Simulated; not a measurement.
**Geometry relaxation, with input and output: GaN (part 2 of 2)**

The same run, continued: GaN (disordered cell, 12 atoms in the cell); DFT PBE, scalar-relativistic, plane waves, PAW; cutoff 420 eV, 3×3×3 k-mesh, Gaussian smearing of 0.1 eV. The run did not end well. It belongs to a series of runs on one base structure; here: atoms packed at random at 1.16 times the crystal's volume.

Geometry of the input (Å; fractional positions):
```
5.3512  -0.0813  0.2190
-0.0813  5.4389  0.1764
0.2190  0.1764  5.6397
Ga 0.1100  0.9390  0.4341
Ga 0.9003  0.0834  0.0241
Ga 0.1860  0.4366  0.5323
Ga 0.3700  0.8353  0.8687
Ga 0.7509  0.5306  0.2839
Ga 0.6251  0.4311  0.7482
N  0.0838  0.7094  0.2072
N  0.4423  0.6688  0.5287
N  0.6042  0.6378  0.9982
N  0.0734  0.4456  0.8803
N  0.5995  0.1132  0.8783
N  0.7396  0.1862  0.3005
```

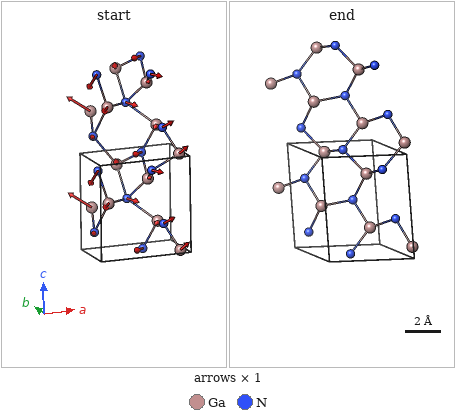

**Figure 1.** Before (left) and after (right) the relaxation, at one scale (ball-and-stick view of the cell of the calculation, repeated 1 × 1 × 2, seen slightly off an axis). The red arrows give the displacements (without the part carried along by the change of the cell), at true length. The run was cut off at its time limit before the relaxation converged, so the last structure is only a point on the way. The atom that moves furthest relative to the cell is Ga1 (1.68 Å). By element the largest moves are Ga 1.68 Å, N 1.65 Å. The volume changes by −9.7 %, with a 5.356 → 4.967 Å (−7.3 %), b 5.442 → 5.272 Å (−3.1 %), c 5.647 → 6.131 Å (+8.6 %), α 86.4° → 82.7°, β 85.5° → 91.9°, γ 91.6° → 111.9°. Among the contacts that change: Ga2–N9 4.748 → 1.996 Å, Ga1–N8 3.812 → 2.017 Å, Ga1–N11 3.746 → 1.995 Å, Ga1–N10 3.555 → 1.987 Å. New near contacts form: Ga1–N10 (3.55 → 1.99 Å), Ga1–N11 (3.75 → 1.99 Å), Ga1–N12 (2.56 → 1.93 Å), Ga1–N8 (3.81 → 2.02 Å). Near contacts open: Ga1–N7 (1.86 → 3.19 Å), Ga2–N10 (2.23 → 3.61 Å), Ga4–N8 (2.19 → 3.34 Å). Among the angles that change: N7–Ga3–N8 79.8° → 122.4°, Ga4–N9–Ga5 145.5° → 107.1°, Ga3–N8–Ga6 89.0° → 124.3°. The energy falls by 13.367 eV per cell of the calculation in 20 geometry steps. Largest force component: 2.5 eV/Å at the start, 0.12 eV/Å at the end. The pressure goes from 4.18 to 0.29 GPa. (Atoms are counted from 1 in the order of the input.)

```
Step cancelled. What follows is not a result of the run: it is the report of the last solve that finished, which converged after 8 SCF iterations.
Free energy (F): -25005.328411 eV
Harris-Foulkes:  -25005.328411 eV  (|F-HF|=8.91e-8)
Internal energy: -25005.328411 eV  (E = F + TS)
E sigma→0 (E₀):  -25005.328411 eV
Fermi energy:    9.360022 eV
--- Per-component energies (eV) ---
  E_band       = -145.317540
  E_kinetic    = 1476.783783
  E_local      = -12621.901188  (includes V_loc(G=0)·N_el)
  E_nonlocal   = 2846.503324
  E_hartree    = 5790.702083
  E_xc         = -770.369672
  E_vxc        = -801.496394  (∫ρ·V_xc dr)
  E_paw        = -12722.758317  (= ΣΔE_a)
  E_vpaw       = -2626.615374  (= ΣTr[D̂ρ^β])
  E_aug_tail   = 0.003086  (compensation charges beyond the density's cutoff)
  E_ewald      = -9004.291509
  E_smearing   = -0.000000  (= −TS)
  E_closure    = -0.000000  (closes the sum)
  Σ components = -25005.328411   (vs F -25005.328411, Δ=0.00e0)
--- Forces (eV/Å), atoms counted from 1 ---
  atom   1  Ga     0.03979571     0.04525152     0.11831375
  atom   2  Ga    -0.01935174    -0.10246060     0.05850431
  atom   3  Ga     0.01931823     0.08908677     0.00861703
  atom   4  Ga    -0.11516769    -0.02546030    -0.07668487
  atom   5  Ga    -0.01048181    -0.07814686     0.07497507
  atom   6  Ga    -0.03452899     0.02375545     0.01086150
  atom   7  N      0.07910578    -0.09591377     0.03876933
  atom   8  N     -0.06280963     0.04766486    -0.07322013
  atom   9  N     -0.01151134     0.08696814    -0.05852723
  atom  10  N      0.12419636     0.06502308    -0.12457043
  atom  11  N     -0.01007083     0.02052779    -0.00984446
  atom  12  N      0.00137933    -0.07604467     0.03257440
  max |Σ_I F_I| component: 2.51e-4 eV/Å
--- Stress (GPa, compression-positive) ---
       -0.178198      -0.082045      -0.224248
       -0.082046      -0.405244       0.509860
       -0.224248       0.509861       0.202545
  P = ⅓ Tr σ = -0.1270 GPa (-1.270 kbar)
--- Band table (eV; the first three rows and the last of 14) ---
  k-point 0: bands = ["-7.2542", "-6.4272", "-6.2610", "-6.1905", "-6.1499", "-6.1095", "-5.0388", "-4.9794", "-4.9501", "-4.9408", "-4.9048", "-4.8649", "-4.8582", "-4.8315", "-4.8178", "-4.7959", "-4.7904", "-4.7797", "-4.7608", "-4.7457", "-4.7361", "-4.7010", "-4.6865", "-4.6719", "-4.6670", "-4.6166", "-4.6079", "-4.5791", "-4.5544", "-4.5394", "-4.4860", "-3.5889", "-3.4681", "-3.0818", "-2.8714", "-2.2797", "2.2384", "2.4427", "3.0841", "3.2795", "3.4938", "4.5356", "4.6961", "5.3005", "5.5530", "5.6802", "5.9675", "6.5175", "6.6589", "7.2676", "7.6672", "8.4215", "8.5989", "8.6897", "10.0303", "12.9017", "13.6242", "14.3187", "14.6904", "14.9303", "15.2490", "15.6478", "15.7876", "16.0770", "16.5685", "16.5992"]
  k-point 1: bands = ["-7.0567", "-6.6089", "-6.2649", "-6.2214", "-6.1339", "-6.0920", "-5.0098", "-4.9848", "-4.9569", "-4.9413", "-4.9063", "-4.8858", "-4.8631", "-4.8433", "-4.8212", "-4.8045", "-4.7788", "-4.7729", "-4.7576", "-4.7397", "-4.7234", "-4.6940", "-4.6818", "-4.6722", "-4.6543", "-4.6362", "-4.5965", "-4.5643", "-4.5593", "-4.5274", "-4.4892", "-4.2557", "-3.1099", "-2.9135", "-2.6745", "-2.4029", "2.0772", "2.6483", "3.0013", "3.2721", "4.1952", "4.6111", "4.7438", "5.0669", "5.3790", "5.6031", "6.2282", "6.4783", "6.9542", "7.1209", "7.2184", "7.6614", "8.2211", "8.4146", "11.4609", "12.8374", "13.2809", "13.8951", "14.5962", "15.1246", "15.4512", "15.8445", "16.0114", "16.5154", "16.7068", "17.1226"]
  k-point 2: bands = ["-7.0136", "-6.4498", "-6.3136", "-6.2541", "-6.1204", "-6.0929", "-5.0365", "-4.9560", "-4.9335", "-4.9100", "-4.8985", "-4.8766", "-4.8536", "-4.8370", "-4.8164", "-4.7993", "-4.7938", "-4.7707", "-4.7615", "-4.7373", "-4.7233", "-4.7027", "-4.6851", "-4.6561", "-4.6266", "-4.6190", "-4.5995", "-4.5719", "-4.5472", "-4.5286", "-4.4672", "-3.9076", "-3.4785", "-3.1838", "-3.0197", "-2.5513", "2.0417", "2.5001", "2.9910", "3.4664", "3.7484", "4.5654", "5.1949", "5.4287", "5.8842", "6.1222", "6.4391", "6.6346", "6.8545", "7.0954", "7.3227", "7.7282", "8.2439", "8.4725", "11.8380", "12.9456", "13.1825", "13.4258", "14.2859", "14.4445", "14.6291", "15.5216", "15.6588", "16.1967", "16.4292", "17.0771"]
  k-point 13: bands = ["-6.7881", "-6.4469", "-6.3051", "-6.2291", "-6.1827", "-6.1471", "-4.9948", "-4.9666", "-4.9453", "-4.9257", "-4.9167", "-4.8765", "-4.8611", "-4.8463", "-4.8310", "-4.8080", "-4.7760", "-4.7652", "-4.7528", "-4.7310", "-4.7138", "-4.7008", "-4.6793", "-4.6552", "-4.6403", "-4.6185", "-4.5867", "-4.5649", "-4.5275", "-4.5189", "-4.4137", "-4.0021", "-3.4886", "-3.2637", "-3.1006", "-2.7838", "2.0562", "2.4173", "2.7300", "3.7339", "3.8872", "4.9632", "5.1844", "5.4038", "5.5315", "6.0489", "6.5836", "6.7640", "7.0578", "7.2206", "7.4195", "7.5940", "7.7933", "8.1826", "12.3581", "13.5241", "13.7239", "13.8890", "14.4635", "14.8472", "15.0482", "15.3361", "15.5222", "16.3817", "16.5736", "17.0474"]
End of that report.
Error: SIGTERM received: cancelled by the caller after 21 completed ionic steps
```

## Trajectory as extended XYZ (Å, eV, eV/Å), 8 of the 21 frames kept, from step=1 to step=21
```
12
Lattice="5.3512 -0.0813 0.2190 -0.0813 5.4389 0.1764 0.2190 0.1764 5.6397" Properties=species:S:1:pos:R:3:forces:R:3 step=1 energy=-24991.96098 pressure_GPa=4.18
Ga    0.6074    5.1749    2.6381    0.2987   1.8046   0.9397
Ga    4.8161    0.3846    0.3479    0.7445   0.2699  -1.1346
Ga    1.0763    2.4532    3.1199   -1.5320  -1.4826   0.4535
Ga    2.1021    4.6661    5.1277   -0.2888   0.0891   0.0847
Ga    4.0370    2.8749    1.8592   -0.9713   1.5638  -1.6525
Ga    3.4740    2.4259    4.4328    0.6821   0.3089   0.5905
N     0.4359    3.8881    1.3118   -0.8086   0.6058   0.2527
N     2.4282    3.6950    3.1966    2.5178  -0.1440   0.2150
N     3.4000    3.5960    5.8741    0.3793  -0.5402   0.9943
N     0.5495    2.5730    5.0593   -0.7017  -1.6604  -1.9984
N     3.3910    0.7217    5.1045   -0.8152  -0.4425  -0.8920
N     4.0085    1.0056    1.8893    0.4951  -0.3724   2.1471
12
Lattice="5.2891 -0.2337 0.3509 -0.2359 5.4427 0.3015 0.3435 0.2949 5.8543" Properties=species:S:1:pos:R:3:forces:R:3 step=4 energy=-24995.81390 pressure_GPa=-0.68
Ga    0.5462    5.5024    2.8680   -0.7221   0.1536  -0.3909
Ga    4.6576    0.3175    0.5197   -0.1264   0.1924   0.5241
Ga    1.0200    2.4453    3.1980    0.4014   0.2337   0.1801
Ga    1.9642    4.5186    5.5102   -0.5508  -0.1694   0.6045
Ga    3.8956    2.9215    1.9929   -0.1294   0.2666   0.4915
Ga    3.5754    2.3616    4.8217    0.4904   0.1570  -0.1568
N     0.2306    4.2709    1.4449   -0.0199   0.7180  -0.6619
N     2.6197    3.4954    3.5058    0.3475  -0.9401  -0.3823
N     3.2818    3.4720    6.3028   -0.3183  -0.5831  -0.1510
N     0.3484    2.4908    4.9611   -0.5342  -0.0397  -0.3904
N     3.3481    0.6015    5.3842   -0.2620  -0.4261   0.3870
N     4.3993    1.0409    2.3630    1.4239   0.4372  -0.0540
12
Lattice="5.2181 -0.5093 0.2472 -0.5219 5.5191 0.4155 0.2212 0.4002 5.9170" Properties=species:S:1:pos:R:3:forces:R:3 step=7 energy=-24998.19170 pressure_GPa=1.52
Ga    0.0982    5.6208    2.9419    0.3843  -1.1065   0.2325
Ga    4.5881    0.2010    0.4976   -0.2512   0.9375  -0.6750
Ga    0.8509    2.4778    3.2522    0.1782   0.2979   0.4605
Ga    1.4037    4.3613    5.8158   -0.5425  -0.0627   0.5528
Ga    3.6903    2.8284    1.9997   -0.3818  -0.1263  -0.6045
Ga    3.3357    2.2240    4.8982   -0.2479   0.4981   0.2239
N    -0.1736    4.6958    1.2256    0.1161  -0.7667   0.5155
N     2.5420    3.2268    3.4658    0.4555  -0.4178  -0.1288
N     2.7464    3.1926    6.4471   -0.1208  -0.5090  -0.2746
N     0.0841    2.7222    4.9752    0.1444   0.4873   0.0486
N     3.0880    0.4271    5.5429    0.2029  -0.0493   0.0519
N     4.7056    1.1124    2.3463    0.0629   0.8176  -0.4034
12
Lattice="5.2733 -0.8627 0.1264 -0.8871 5.2748 0.3548 0.0677 0.3003 6.2904" Properties=species:S:1:pos:R:3:forces:R:3 step=10 energy=-24999.53359 pressure_GPa=-0.50
Ga   -0.6816    5.2253    3.0336   -0.4179  -0.2210  -0.0675
Ga    4.7601   -0.0495    0.2604    0.0342   0.0049  -0.0939
Ga    0.6364    2.5453    3.4812   -0.0306   0.1452   0.1291
Ga    0.9246    3.9340    6.4378    0.0766   0.1395  -0.1057
Ga    3.3515    2.1203    1.8852    0.1387  -0.0477  -0.3207
Ga    3.1263    1.9024    5.1236    0.0622  -0.0959   0.1816
N    -0.6016    4.4527    1.2273    0.1283  -0.0744   0.2428
N     2.5044    2.5974    3.4887   -0.0440   0.2383   0.0522
N     2.3118    2.6021    6.6821   -0.1069  -0.0030  -0.0173
N    -0.1526    2.7584    5.2123   -0.0069  -0.0117  -0.0968
N     3.0497    0.0922    5.8431    0.1315  -0.0762  -0.0423
N     4.8096    0.8337    2.2018    0.0347   0.0020   0.1382
12
Lattice="5.2155 -0.8924 0.1173 -0.9171 5.2734 0.3599 0.0561 0.3051 6.2611" Properties=species:S:1:pos:R:3:forces:R:3 step=12 energy=-24999.87950 pressure_GPa=-0.13
Ga   -1.0262    5.1485    3.1116   -0.7980  -0.0447  -0.1577
Ga    4.7812   -0.0814    0.2331    0.2922  -0.0047   0.1606
Ga    0.6138    2.6051    3.4592   -0.0040  -0.0708  -0.1764
Ga    0.9165    3.9613    6.4249    0.0719   0.0091  -0.0064
Ga    3.2918    2.0584    1.8199    0.0660  -0.2003  -0.1299
Ga    3.0880    1.8875    5.0976   -0.1217  -0.2838   0.2194
N    -0.5974    4.4403    1.2932    0.1861   0.0009   0.3087
N     2.4924    2.6403    3.4477    0.4180   0.6165   0.0267
N     2.2236    2.5529    6.6285   -0.3225  -0.0862   0.0717
N    -0.1522    2.8082    5.1816    0.0262   0.2778  -0.1093
N     3.0923    0.0513    5.7490    0.1823   0.1034  -0.3546
N     4.7405    0.8021    2.2155    0.0034  -0.3172   0.1470
12
Lattice="5.1212 -0.8986 0.1163 -0.9223 5.3411 0.3939 0.0589 0.3481 6.0828" Properties=species:S:1:pos:R:3:forces:R:3 step=15 energy=-25001.10833 pressure_GPa=-0.40
Ga   -1.5447    5.2106    3.1298    0.6664   1.2796   0.0230
Ga    4.9060   -0.0591    0.2475    0.6391   0.3362   0.3916
Ga    0.5812    2.7261    3.3053   -0.3567   0.3515  -0.2403
Ga    1.0187    4.0860    6.2673   -0.0396   0.2800  -0.1453
Ga    3.2323    2.0426    1.7477    0.5783   0.4314   0.4471
Ga    3.0122    1.8896    5.0211    0.3444  -0.0719  -0.1137
N    -0.4913    4.4784    1.4745    0.0161  -0.3877   0.0377
N     2.4685    2.8859    3.3753   -0.9665  -1.8011   0.0848
N     2.0222    2.4601    6.5164   -0.8588  -0.5905   0.0407
N    -0.1461    3.0593    5.0017   -0.2238   0.4754   0.0251
N     3.2862    0.0125    5.3344    0.2985  -0.3793  -0.2887
N     4.5886    0.7434    2.2478   -0.0972   0.0767  -0.2623
12
Lattice="4.9882 -0.8741 0.0642 -0.8955 5.2639 0.3265 0.0066 0.2826 5.8814" Properties=species:S:1:pos:R:3:forces:R:3 step=18 energy=-25003.09436 pressure_GPa=1.22
Ga   -1.7959    5.2090    3.3259    0.2820   0.0093   1.4652
Ga    5.0760   -0.0717    0.4166   -0.1101  -0.7863   0.6579
Ga    0.3761    2.9897    2.9849    0.5185  -0.1322  -0.1144
Ga    1.0374    4.0087    5.9012   -0.3036  -0.4749   0.0680
Ga    3.1025    2.0155    1.5927   -0.2237   0.2527   0.3300
Ga    2.9593    1.6962    4.7360    0.0408   0.0429  -0.1950
N    -0.3375    4.2414    1.6159    0.2876   0.4707  -1.5090
N     2.2341    2.6658    3.1919    0.1694   0.3261  -0.4779
N     1.7416    2.1223    6.1691    0.5144   0.2667  -0.3535
N    -0.2952    3.3996    4.6793   -0.4671   1.0338  -0.1965
N     3.5379   -0.1973    4.9111   -0.2924   0.1440   0.5537
N     4.3798    0.6884    2.1070   -0.4156  -1.1531  -0.2286
12
Lattice="4.8734 -0.9575 -0.0305 -0.9853 5.1648 0.3794 -0.1099 0.3210 6.1213" Properties=species:S:1:pos:R:3:forces:R:3 step=21 energy=-25005.32841 pressure_GPa=0.29
Ga   -1.7987    5.1631    3.9613    0.0398   0.0453   0.1183
Ga    4.9140   -0.3344    0.5913   -0.0194  -0.1025   0.0585
Ga    0.2725    3.0031    2.9749    0.0193   0.0891   0.0086
Ga    0.7722    3.8921    6.0381   -0.1152  -0.0255  -0.0767
Ga    2.8815    1.8643    1.6460   -0.0105  -0.0781   0.0750
Ga    2.7663    1.6481    4.8475   -0.0345   0.0238   0.0109
N    -0.3536    3.9920    1.3728    0.0791  -0.0959   0.0388
N     2.0785    2.5867    3.2561   -0.0628   0.0477  -0.0732
N     1.5166    2.0746    6.3067   -0.0115   0.0870  -0.0585
N    -0.4916    3.7968    4.5734    0.1242   0.0650  -0.1246
N     3.3675   -0.1532    5.2394   -0.0101   0.0205  -0.0098
N     4.1420    0.4379    2.2256    0.0014  -0.0760   0.0326
```

## What the run reported

- outcome: stopped at the time limit
- hardware: 2 threads of Intel Xeon @ 2.50GHz (Skylake/Cascade Lake), 189 GiB of memory available, shared host
- wall time: 7.3 min (CPU time 14 min)
- peak memory: 0.53 GiB

## Diagnosis

The run was cut off by its time limit, so the output is incomplete.
